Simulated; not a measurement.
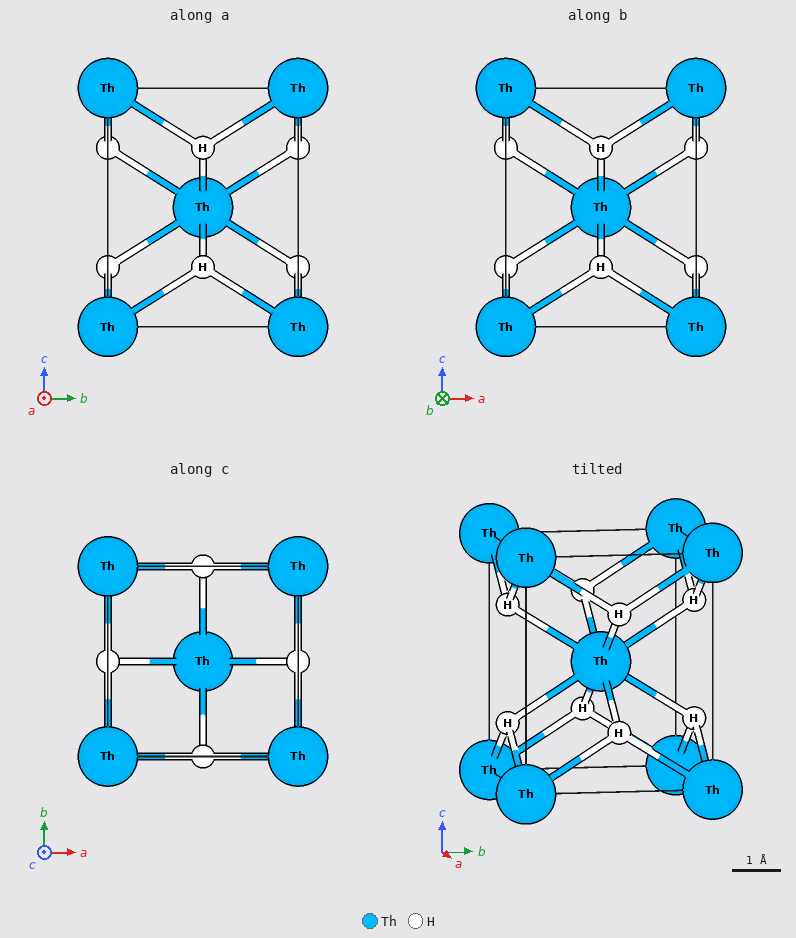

A ball-and-stick rendering, viewed along the a axis, along the b axis, along the c axis and slightly off an axis. Thin lines show the conventional unit cell, with boundary atoms drawn in all their periodic places.

Lattice parameters: a = 4.0214 Å, b = 4.0214 Å, c = 5.0492 Å, α = 90.000°, β = 90.000°, γ = 90.000°.

Express the structure as a CIF in P1 with every atom of the cell.

```cif
data_structure
_symmetry_space_group_name_H-M 'P 1'
_symmetry_Int_Tables_number 1
_cell_length_a 4.0214
_cell_length_b 4.0214
_cell_length_c 5.0492
_cell_angle_alpha 90.000
_cell_angle_beta 90.000
_cell_angle_gamma 90.000
_cell_volume 81.66
loop_
_atom_site_label
_atom_site_type_symbol
_atom_site_fract_x
_atom_site_fract_y
_atom_site_fract_z
_atom_site_occupancy
Th1 Th 0.0000 0.0000 0.0000 1
H1 H 0.0000 0.5000 0.2500 1
H2 H 0.5000 0.0000 0.2500 1
Th2 Th 0.5000 0.5000 0.5000 1
H3 H 0.5000 0.0000 0.7500 1
H4 H 0.0000 0.5000 0.7500 1
```

It derives from a structure type known for this compound. Earlier steps of the study, as a rule a relaxation of our own, may have changed the cell and positions, so they can lie some per cent off the listed ones. It went into a calculation with the program.

Time and hardware: the HSE06 single point behind this (3 atoms in its input) took 63 s (wall time) on 4 threads of Arm Neoverse N1, with a peak memory of 2.3 GiB. The command was `dft run input.yaml --threads 4 --pin off --max-ram 8192MiB --backend cpu --events-out ev --progress --plain --runs-dir out`. The host was shared, so the time is rough. The program was a development build.
